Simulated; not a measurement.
## Geometry relaxation of Gd5N (part 4 of 4)

Continued. System: Gd5N (slab, 6 atoms in the cell). Method: DFT PBE+U, scalar-relativistic, plane waves, PAW, Ueff = 6 eV on Gd f, spin-polarised; cutoff 420 eV, 9×9×1 k-mesh, Gaussian smearing of 0.1 eV, collinear spins. The input holds or restrains some coordinates. It belongs to a series of runs on one base structure; here: N put at a hollow Gd-Gd-Gd site.

Geometry of the input (Å; fractional positions):
```
3.6516  0.0000  0.0000
-1.8258  3.1624  0.0000
0.0000  0.0000  30.7057
Gd 0.3333  0.6667  0.2768
Gd 0.6667  0.3333  0.3721
Gd 0.3333  0.6667  0.4681
Gd 0.6667  0.3333  0.5641
Gd 0.3333  0.6667  0.6556
N  0.0000  0.0000  0.7090
```

### Output, continued
```
  k-point 0 ↑: bands = ["-42.4496", "-42.2865", "-42.1071", "-42.0644", "-39.6179", "-19.9660", "-19.8365", "-19.5310", "-19.5310", "-19.5271", "-19.3881", "-19.3881", "-19.2680", "-19.2233", "-19.2233", "-19.1698", "-19.1698", "-17.3197", "-16.8563", "-16.8563", "-8.4402", "-5.1983", "-5.1798", "-5.1525", "-5.1525", "-5.1379", "-5.1379", "-5.0539", "-5.0348", "-5.0183", "-4.9872", "-4.9872", "-4.9694", "-4.9694", "-4.8940", "-4.8743", "-4.8574", "-4.8277", "-4.8199", "-4.8199", "-4.8048", "-4.8048", "-4.7965", "-4.7654", "-4.7654", "-4.7452", "-4.7452", "-4.7399", "-4.7041", "-2.3336", "-2.2750", "-2.2750", "-2.2217", "-2.2217", "-2.0646", "-2.0356", "-1.3905", "-0.7564", "0.1156", "0.7479", "1.5440", "1.5440", "2.2900", "3.1654", "3.4193", "3.9297", "4.0405", "4.5164", "4.5372", "4.5372", "4.5976", "4.5976", "4.6879", "4.6879", "5.0253", "5.0253", "6.1126", "6.1126", "6.6987", "6.6987", "6.8667", "7.4377", "7.4377", "7.8207"]
  k-point 1 ↑: bands = ["-42.4456", "-42.2824", "-42.1028", "-42.0611", "-39.6123", "-19.9532", "-19.8234", "-19.5955", "-19.5440", "-19.5251", "-19.4402", "-19.4018", "-19.2934", "-19.2498", "-19.2373", "-19.2191", "-19.1802", "-17.3114", "-16.9722", "-16.8771", "-8.2767", "-5.1930", "-5.1708", "-5.1536", "-5.1486", "-5.1438", "-5.1389", "-5.0641", "-5.0277", "-5.0108", "-4.9883", "-4.9831", "-4.9752", "-4.9702", "-4.9045", "-4.8644", "-4.8511", "-4.8235", "-4.8178", "-4.8159", "-4.8087", "-4.8039", "-4.7920", "-4.7684", "-4.7643", "-4.7516", "-4.7514", "-4.7449", "-4.7142", "-2.3273", "-2.2778", "-2.2730", "-2.2290", "-2.2206", "-2.0841", "-2.0243", "-1.1175", "-0.4952", "0.3711", "1.0164", "1.4089", "1.7490", "2.3592", "3.1843", "3.3620", "3.6571", "3.9415", "4.1640", "4.2556", "4.5176", "4.7221", "4.7610", "4.8378", "4.8850", "4.9223", "5.2495", "5.8217", "5.9357", "6.5717", "6.5996", "7.0551", "7.4145", "7.5623", "7.9315"]
  k-point 2 ↑: bands = ["-42.4356", "-42.2720", "-42.0920", "-42.0526", "-39.5983", "-19.9229", "-19.7924", "-19.7320", "-19.6088", "-19.5768", "-19.5085", "-19.4361", "-19.4116", "-19.3265", "-19.2720", "-19.2665", "-19.2071", "-17.3269", "-17.2103", "-16.9291", "-7.8971", "-5.1831", "-5.1610", "-5.1525", "-5.1448", "-5.1447", "-5.1367", "-5.0880", "-5.0156", "-4.9952", "-4.9862", "-4.9835", "-4.9771", "-4.9696", "-4.9286", "-4.8444", "-4.8377", "-4.8216", "-4.8170", "-4.8082", "-4.8027", "-4.7972", "-4.7850", "-4.7763", "-4.7716", "-4.7662", "-4.7586", "-4.7525", "-4.7333", "-2.3190", "-2.2760", "-2.2746", "-2.2441", "-2.2135", "-2.1234", "-2.0187", "-0.3860", "0.1711", "0.9349", "1.3599", "1.6728", "2.2836", "2.4052", "2.9501", "3.0591", "3.2180", "3.6048", "3.6987", "4.0019", "4.3625", "4.4818", "5.0824", "5.0933", "5.2507", "5.4660", "5.6072", "5.7679", "6.0607", "6.5792", "6.6217", "7.3786", "7.4390", "7.7900", "8.0557"]
  k-point 11 ↓: bands = ["-39.1056", "-38.9380", "-38.8237", "-38.7912", "-36.4617", "-17.3876", "-17.3697", "-17.3463", "-17.2666", "-17.2543", "-17.2529", "-17.1428", "-17.0948", "-17.0355", "-17.0206", "-16.8734", "-16.8567", "-15.7655", "-15.1321", "-14.9365", "-6.6210", "2.2839", "2.5439", "3.1388", "3.4134", "3.4663", "3.5732", "3.5766", "3.5908", "4.0408", "4.1566", "4.7200", "4.8028", "4.9164", "4.9475", "4.9602", "5.0382", "5.7241", "5.9977", "6.1054", "6.1137", "6.1832", "6.2249", "6.2368", "6.2598", "6.3038", "6.3196", "6.3210", "6.3341", "6.3441", "6.4049", "6.4127", "6.4712", "6.4777", "6.4897", "6.4958", "6.5213", "6.5294", "6.5832", "6.6206", "6.6225", "6.6264", "6.6354", "6.6560", "6.6591", "6.6705", "6.9670", "7.3766", "7.7647", "8.0464", "8.2719", "8.8428", "8.9032", "8.9398", "8.9996", "9.0678", "9.1306", "9.1349", "9.2089", "9.3033", "9.4262", "9.4601", "9.7311", "9.9882"]
Occupation matrices written to [file]
--- Relaxed structure (6 steps of the walk, 6 accepted, 0 SCFs on fresh bases) ---
  F+E_penalty+E_count = -47044.83515884 eV   max|allowed force component| = 1.685e-2 eV/Å
  atoms:
    - { symbol: Gd, position: [0.3333333333333333, 0.6666666666666666, 0.2768216393] }
    - { symbol: Gd, position: [0.6666666666666666, 0.3333333333333333, 0.3721271938] }
    - { symbol: Gd, position: [0.3333333333333333, 0.6666666666666666, 0.4690027223368357] }
    - { symbol: Gd, position: [0.6666666666666666, 0.3333333333333333, 0.5618003120531392] }
    - { symbol: Gd, position: [0.3333333333333333, 0.6666666666666666, 0.6715709086301737] }
    - { symbol: N, position: [-2.5321801700255908e-17, -1.7853538145649674e-17, 0.6870714527789905] }
--- Löwdin populations: 6 sites ---
  site symbol       q [e]    m [muB]
     0     Gd     17.9166     8.1890
     1     Gd     17.9720     7.7607
     2     Gd     17.9717     7.7610
     3     Gd     17.8946     8.1477
     4     Gd     17.4352     7.2912
     5      N      5.5489    -0.0784
  spilling = 0.002748 (of n_electrons = 95.000000)
```

### File populations.tsv
```
# site	symbol	l	j	q_up	q_dn
# orbitals = lowdin
# n_electrons = 95.000000
# spilling = 0.002748
# projection_atom_Gd: [Kr 4d10] 4f7 5s2 5p6 5d1 6s2
# projection_atom_N: [He] 2s2 2p3
0	Gd	0_5S	-	0.986714	0.987399
0	Gd	0_6S	-	0.506831	0.383295
0	Gd	1_5P	-	2.989486	2.974749
0	Gd	2_5D	-	1.571465	0.514489
0	Gd	3_4F	-	6.998266	0.003872
1	Gd	0_5S	-	0.982688	0.984004
1	Gd	0_6S	-	0.421579	0.384450
1	Gd	1_5P	-	2.989050	2.969650
1	Gd	2_5D	-	1.475127	0.762709
1	Gd	3_4F	-	6.997888	0.004859
2	Gd	0_5S	-	0.982011	0.983353
2	Gd	0_6S	-	0.415078	0.378278
2	Gd	1_5P	-	2.988357	2.968266
2	Gd	2_5D	-	1.483070	0.770374
2	Gd	3_4F	-	6.997815	0.005049
3	Gd	0_5S	-	0.983683	0.984970
3	Gd	0_6S	-	0.453768	0.368288
3	Gd	1_5P	-	2.988732	2.970203
3	Gd	2_5D	-	1.596847	0.545690
3	Gd	3_4F	-	6.998130	0.004320
4	Gd	0_5S	-	0.980647	0.981725
4	Gd	0_6S	-	0.246510	0.172700
4	Gd	1_5P	-	2.975357	2.962080
4	Gd	2_5D	-	1.169290	0.895539
4	Gd	3_4F	-	6.991413	0.059926
5	N	0_2S	-	0.766522	0.770182
5	N	1_2P	-	1.968759	2.043484
```

### Trajectory as extended XYZ (Å, eV, eV/Å), 6 frames, from step=1 to step=6
```
6
Lattice="3.6516 0.0000 0.0000 -1.8258 3.1624 0.0000 0.0000 0.0000 30.7057" Properties=species:S:1:pos:R:3:forces:R:3 step=1 energy=-47041.56790
Gd    0.0000    2.1082    8.5000    0.0000   0.0000   0.2064
Gd    1.8258    1.0541   11.4264    0.0000   0.0000  -0.1659
Gd    0.0000    2.1082   14.3733    0.0000   0.0000   0.0079
Gd    1.8258    1.0541   17.3218    0.0000   0.0000  -0.7430
Gd    0.0000    2.1082   20.1298    0.0000   0.0000   4.1509
N     0.0000    0.0000   21.7698    0.0000   0.0000  -3.4560
6
Lattice="3.6516 0.0000 0.0000 -1.8258 3.1624 0.0000 0.0000 0.0000 30.7057" Properties=species:S:1:pos:R:3:forces:R:3 step=2 energy=-47043.11282
Gd    0.0000    2.1082    8.5000    0.0000   0.0000   0.2192
Gd    1.8258    1.0541   11.4264    0.0000   0.0000  -0.2303
Gd    0.0000    2.1082   14.3721    0.0000   0.0000   0.0676
Gd    1.8258    1.0541   17.2983    0.0000   0.0000  -0.3363
Gd    0.0000    2.1082   20.3248    0.0000   0.0000   4.2593
N     0.0000    0.0000   21.5971    0.0000   0.0000  -3.9788
6
Lattice="3.6516 0.0000 0.0000 -1.8258 3.1624 0.0000 0.0000 0.0000 30.7057" Properties=species:S:1:pos:R:3:forces:R:3 step=3 energy=-47044.37803
Gd    0.0000    2.1082    8.5000    0.0000   0.0000   0.2307
Gd    1.8258    1.0541   11.4264    0.0000   0.0000  -0.2520
Gd    0.0000    2.1082   14.3755    0.0000   0.0000   0.0925
Gd    1.8258    1.0541   17.2826    0.0000   0.0000  -0.1858
Gd    0.0000    2.1082   20.5194    0.0000   0.0000   2.4047
N     0.0000    0.0000   21.4153    0.0000   0.0000  -2.2897
6
Lattice="3.6516 0.0000 0.0000 -1.8258 3.1624 0.0000 0.0000 0.0000 30.7057" Properties=species:S:1:pos:R:3:forces:R:3 step=4 energy=-47044.82974
Gd    0.0000    2.1082    8.5000    0.0000   0.0000   0.2282
Gd    1.8258    1.0541   11.4264    0.0000   0.0000  -0.2097
Gd    0.0000    2.1082   14.4096    0.0000   0.0000  -0.0182
Gd    1.8258    1.0541   17.2648    0.0000   0.0000   0.0531
Gd    0.0000    2.1082   20.6998    0.0000   0.0000   0.1151
N     0.0000    0.0000   21.2185    0.0000   0.0000  -0.1692
6
Lattice="3.6516 0.0000 0.0000 -1.8258 3.1624 0.0000 0.0000 0.0000 30.7057" Properties=species:S:1:pos:R:3:forces:R:3 step=5 energy=-47044.83461
Gd    0.0000    2.1082    8.5000    0.0000   0.0000   0.2265
Gd    1.8258    1.0541   11.4264    0.0000   0.0000  -0.2178
Gd    0.0000    2.1082   14.4032    0.0000   0.0000   0.0094
Gd    1.8258    1.0541   17.2677    0.0000   0.0000  -0.0034
Gd    0.0000    2.1082   20.6540    0.0000   0.0000   0.0396
N     0.0000    0.0000   21.1441    0.0000   0.0000  -0.0535
6
Lattice="3.6516 0.0000 0.0000 -1.8258 3.1624 0.0000 0.0000 0.0000 30.7057" Properties=species:S:1:pos:R:3:forces:R:3 step=6 energy=-47044.83516
Gd    0.0000    2.1082    8.5000    0.0000   0.0000   0.2272
Gd    1.8258    1.0541   11.4264    0.0000   0.0000  -0.2230
Gd    0.0000    2.1082   14.4011    0.0000   0.0000  -0.0168
Gd    1.8258    1.0541   17.2505    0.0000   0.0000   0.0119
Gd    0.0000    2.1082   20.6210    0.0000   0.0000   0.0001
N     0.0000    0.0000   21.0970    0.0000   0.0000   0.0006
```

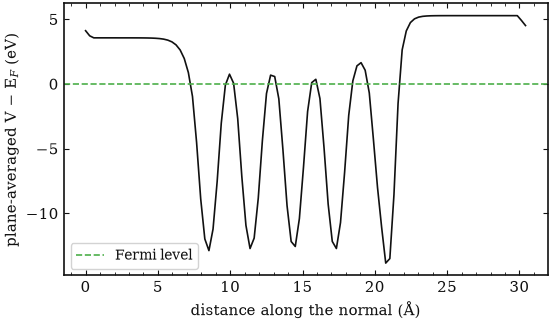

*Plane average of the electrostatic potential energy of an electron across the cell, from the Fermi level.*

The vacuum level lies 5.27 eV above the Fermi level on the upper side and 3.56 eV on the lower.

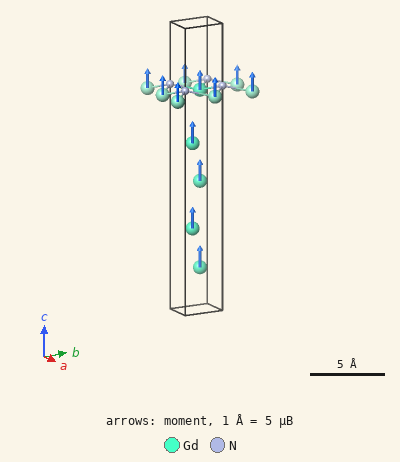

*Magnetic moments of the sites as blue arrows (ball-and-stick view of the cell of the calculation, with the vacuum cut short, seen slightly off an axis; neighbours outside the cell are drawn fainter); small moments hardly show. The run is collinear, so the axis drawn is arbitrary.*

Site moments: Gd1, Gd4 (7.66 μB); Gd2 (7.49 μB); Gd3 (7.47 μB); Gd5 (6.81 μB); N6 (−0.06 μB). They are counted near the atoms and needn't add up to the moment of the cell. Atoms are counted from 1 in the order of the input.

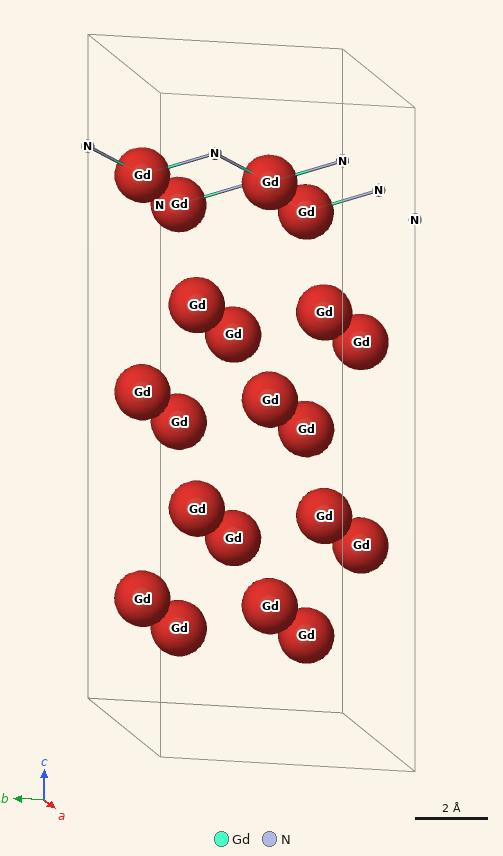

*Isosurface of the magnetisation density (up minus down) at +0.6 e/Å³ (red), seen at an oblique angle. Sticks mark near contacts.*

The cell of the calculation (6 atoms) carries 39.2 μB net. The plotted fields are those of the smooth pseudo-waves, so they aren't physical inside the PAW spheres.

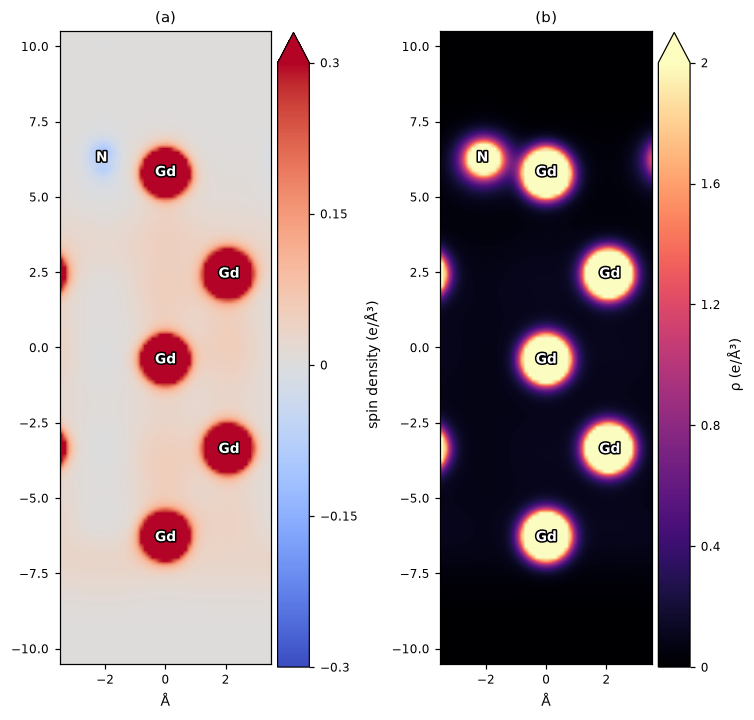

*(a) spin density (up minus down); (b) valence electron density on the (110) plane of the calculation cell, a cut from vacuum to vacuum.*

The section cuts through Gd and N sites. Gd–N (2.16 Å): the density is about 0.73 e/Å³ at the midpoint. The density dies away to nearly zero in the vacuum. The cell of the calculation (6 atoms) carries 39.2 μB net.

### Key numbers

```csv
quantity,value
outcome,converged under the restraints of the input
electrons treated,95
free energy,−47044.8352 eV
"work function, top face",5.27 eV
"work function, bottom face",3.56 eV
Fermi energy,3.557 eV
gap on the k-point mesh,none (metallic)
net moment of the cell,39.21 μB
integrated absolute moment,39.35 μB
final volume,354.58 Å³
work function (upper face),5.27 eV
"largest force (length of the vector) at the end, held atoms and coordinates included",0.227 eV/Å
hardware,"4 threads of Arm Neoverse V2, 24 GiB of memory available, shared host"
wall time,4.5 min (CPU time 17 min)
peak memory,1.4 GiB
```

### Notes

The electronic state found may not be the lowest one. Notes on the run: the exchange-correlation potential is rough where the density is thin. DFT+U on an f shell has many self-consistent states, and spin–orbit coupling is left out here.
